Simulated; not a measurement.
System: W (space group Fd-3m).

Calculation: plane-wave DFT, scalar-relativistic PAW made under PBE with cores redone for the functional, no dispersion; the given relaxed cell is scaled uniformly, energy at zero smearing counts from the unscaled cell, pressure at the given Fermi-Dirac smearing is positive in compression. All runs: no spin polarisation.

- wave cutoff: 420 eV
- smearing width: 0.1 eV

Settings that differ: BLYP: k mesh 10×10×10; LDA: k mesh 11×11×11; PBEsol: k mesh 11×11×11; revPBE: k mesh 11×11×11; V(given) differs: BLYP 25.87 Å³/atom, LDA 23.30 Å³/atom, PBEsol 23.87 Å³/atom, revPBE 25.12 Å³/atom.

Describe the result: the energy change per atom against V/V(given), with one curve for each functional. The cases: BLYP; LDA; PBEsol; revPBE.

The fitted equilibrium volumes, smallest first, are LDA 23.27, PBEsol 23.84, revPBE 25.09, BLYP 25.84 Å³/atom. The fitted bulk moduli, smallest first, are BLYP 109, revPBE 116, PBEsol 130, LDA 136 GPa.

BLYP:
```json
{"V/V(given)": "0.88", "energy change per atom (meV)": "153"}
{"V/V(given)": "0.92", "energy change per atom (meV)": "63"}
{"V/V(given)": "0.96", "energy change per atom (meV)": "14"}
{"V/V(given)": "1.00", "energy change per atom (meV)": "0"}
{"V/V(given)": "1.04", "energy change per atom (meV)": "14"}
{"V/V(given)": "1.08", "energy change per atom (meV)": "51"}
{"V/V(given)": "1.12", "energy change per atom (meV)": "107"}
```

LDA:
```json
{"V/V(given)": "0.88", "energy change per atom (meV)": "172"}
{"V/V(given)": "0.92", "energy change per atom (meV)": "70"}
{"V/V(given)": "0.96", "energy change per atom (meV)": "16"}
{"V/V(given)": "1.00", "energy change per atom (meV)": "0"}
{"V/V(given)": "1.04", "energy change per atom (meV)": "16"}
{"V/V(given)": "1.08", "energy change per atom (meV)": "58"}
{"V/V(given)": "1.12", "energy change per atom (meV)": "121"}
```

PBEsol:
```json
{"V/V(given)": "0.88", "energy change per atom (meV)": "167"}
{"V/V(given)": "0.92", "energy change per atom (meV)": "68"}
{"V/V(given)": "0.96", "energy change per atom (meV)": "15"}
{"V/V(given)": "1.00", "energy change per atom (meV)": "0"}
{"V/V(given)": "1.04", "energy change per atom (meV)": "16"}
{"V/V(given)": "1.08", "energy change per atom (meV)": "57"}
{"V/V(given)": "1.12", "energy change per atom (meV)": "119"}
```

revPBE:
```json
{"V/V(given)": "0.88", "energy change per atom (meV)": "157"}
{"V/V(given)": "0.92", "energy change per atom (meV)": "64"}
{"V/V(given)": "0.96", "energy change per atom (meV)": "15"}
{"V/V(given)": "1.00", "energy change per atom (meV)": "0"}
{"V/V(given)": "1.04", "energy change per atom (meV)": "15"}
{"V/V(given)": "1.08", "energy change per atom (meV)": "53"}
{"V/V(given)": "1.12", "energy change per atom (meV)": "112"}
```

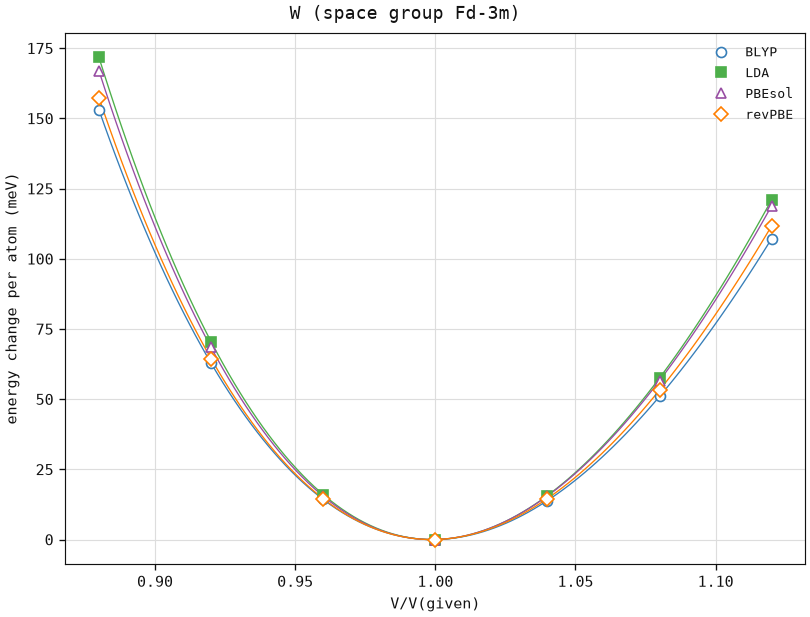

Run times: 28 timed runs behind this (inputs of 2 atoms) took 0.95 to 2.8 s of wall time each (median 1.4 s), on 2 threads of Arm Neoverse N1 or Arm Neoverse V2 (where recorded). Among them: PBEsol equation of state (7 runs), 1.1 to 1.6 s each; revPBE equation of state (7 runs), 1 to 2.1 s each; BLYP equation of state (7 runs), 1.8 to 2.8 s each. The times give a sense of scale, and aren't a controlled comparison. Some hosts were shared, and the program was a development build.
